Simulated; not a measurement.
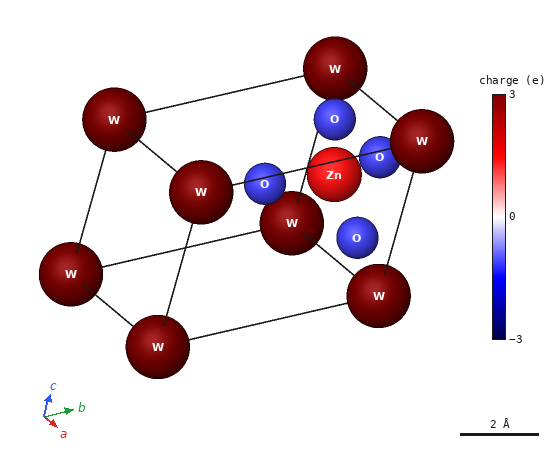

An orthographic spheres-only view of the structure, slightly off an axis. The wireframe shows the simulation cell. The atoms of this ZnWO₄ cell are coloured by their Bader charge.

Setup: DFT PBE+U, scalar-relativistic, plane waves, PAW; an energy cutoff of 420 eV, a 6×6×6 k-point grid, Gaussian smearing of 0.02 eV, U_eff = 6.20 eV on W d, no spin polarisation.

Give the charges by element.

Answer. Most positive: W; most negative: O. Charges: about Zn +1.4 e; W +3.0 e; O -1.1 e.

Starting structure: a structure type filled with these elements by a generator (whether the compound takes this form wasn't checked). Earlier steps of the study may have refined or changed the cell and positions. The program was used for an electronic-structure calculation on it.

Timing: the PBE+U single point behind this (6 atoms in its input) took 70 s on one thread of Intel Xeon 6975P-C (Granite Rapids), with a peak memory of 0.8 GiB. The host was shared, and the program was a development build.
